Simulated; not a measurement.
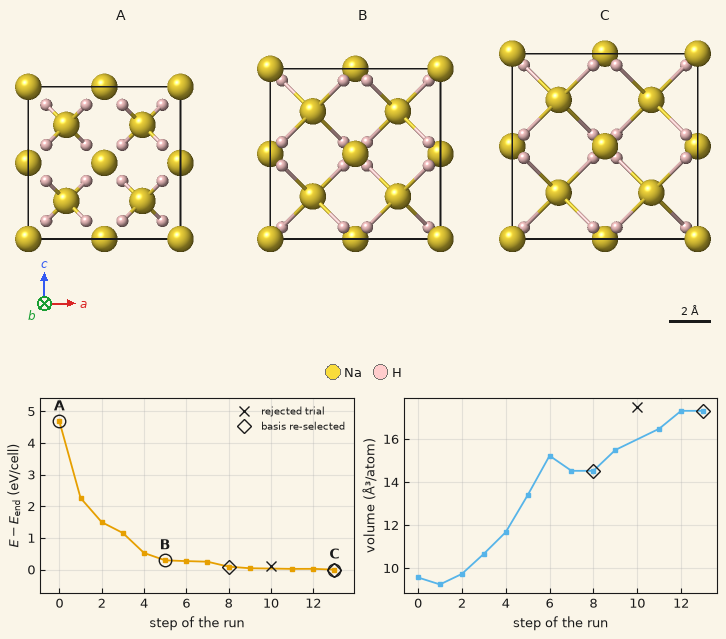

Frames of a relaxation of crystalline Na3H8 (a generated structure, set up in Fm-3m) (coarse preliminary run), marked on the history of the run. Style: ball-and-stick. Shown: the conventional cell (4 times the calculation's cell), along the b axis. Lengths and directions refer to the drawn axes.

Theory: DFT PBE, scalar-relativistic, plane waves, PAW. Settings: plane-wave cutoff 420 eV; k-point mesh 4 × 4 × 4; occupations gaussian; smearing width 0.1 eV; no spin polarisation; cell and atoms relaxed; force threshold 0.04 eV/Å; at most 70 steps.

What happens along the run?

Answer. Over 10 accepted moves (13 points after the start) the energy falls by 4.680 eV per cell of the calculation. The largest force component goes from 1.4 to 0.001 eV/Å. Pressure: 8.60 GPa at the start and 0.04 GPa at the end. The line search rejected the trial step at point 10 of the run, counted from 0. The SCF was repeated twice at an unchanged geometry on a basis and grid sized afresh for the cell, which shifted the energy by 0.157 eV per cell of the calculation at most. The largest moves relative to the cell, 0.87 Å, are those of H atoms. Na stays in place. The drawn cell changes as follows: a = b = c 7.495 → 9.133 Å (+21.9 %); the volume changes by +80.9 %. Near-neighbour distances that change, for instance: H–Na 1.711 → 2.959 Å, Na–Na 3.245 → 3.955 Å. The space group stays Fm-3m (No. 225). Cost: 23 s on 1 thread of Intel(R) Xeon(R) Platinum 8259CL CPU @ 2.50GHz (Skylake/Cascade Lake), with other jobs on the host, peak memory 0.46 GiB. Energy changes below include the shifts from bases selected anew. From step 0 to 5: H atoms move most (0.71 Å), volume +39.9 %, energy −4.387 eV per cell of the calculation. From step 5 to 13: H atoms move most (0.10 Å), volume +29.3 %, energy −0.293 eV per cell of the calculation.
